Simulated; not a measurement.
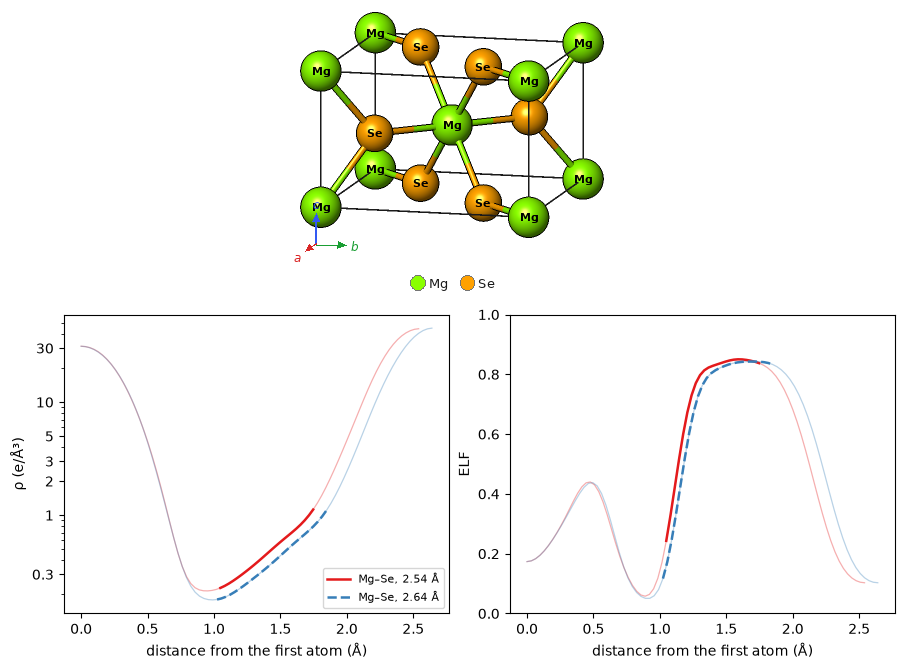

Figure 1: MgSe2. Valence pseudo-density and electron localisation function along straight lines between neighbouring atoms. Thin, pale parts lie inside the atomic spheres. The structure is drawn too.

Space group P4₂/mnm; a cell that goes back to a database of computed crystals (as listed there, or changed since), not necessarily the ambient phase; started from the MgH2-136 prototype, which need not be the ambient phase.

All numbers below come from DFT, PBEsol, plane waves, PAW.

The density is the valence pseudo-density of a PAW calculation; it isn't the true density close to the nuclei.

Input

```
crystal:
  lattice:
    - [5.86401375, 0.0, 0.0]
    - [0.0, 5.86401375, 0.0]
    - [0.0, 0.0, 3.91991906]
  atoms:
    - { symbol: Mg, position: [0.5, 0.5, 0.5] }
    - { symbol: Mg, position: [0.0, 0.0, 0.0] }
    - { symbol: Se, position: [0.695572, 0.695572, 0.0] }
    - { symbol: Se, position: [0.804428, 0.195572, 0.5] }
    - { symbol: Se, position: [0.304428, 0.304428, 0.0] }
    - { symbol: Se, position: [0.195572, 0.804428, 0.5] }
kpoints:
  mp_grid: { grid: [4, 4, 6] }
hamiltonian:
  xc: pbesol
scf:
  occupations: { method: fermi_dirac, width: 0.03 }
relax:
  f_tol: 0.01
  cell: {}
  max_steps: 120
output:
  write_density: true
  write_potential: true
  elf: true
  volumetric_format: npy
```

Launched as:

```sh
dft run input.yaml --threads 2 --pin off --max-ram 2211MiB --backend cpu --events-out ev --progress --plain --runs-dir out
```

Below, planes, directions and counts refer to the conventional cell (a = 6.09 Å, b = 6.09 Å, c = 3.93 Å, α = 90.00°, β = 90.00°, γ = 90.00°).

The fields are those of the relaxed geometry.

What can be read from the curves?

Answer. Mg–Se (2.54 Å): ρ at the midpoint is about 0.34 e/Å³; the ELF is about 0.75 at the midpoint: an ionic contact with no shared pair.
Mg–Se (2.64 Å): the density is about 0.29 e/Å³ at the midpoint; the ELF is about 0.75 at the midpoint: a largely ionic contact.

Run time: the PBEsol relaxation behind this (6 atoms in its input) took 22 s on 2 threads of Intel Xeon Platinum 8488C (Sapphire Rapids), with a peak memory of 0.56 GiB. The host was shared with other jobs. The program was a development build.
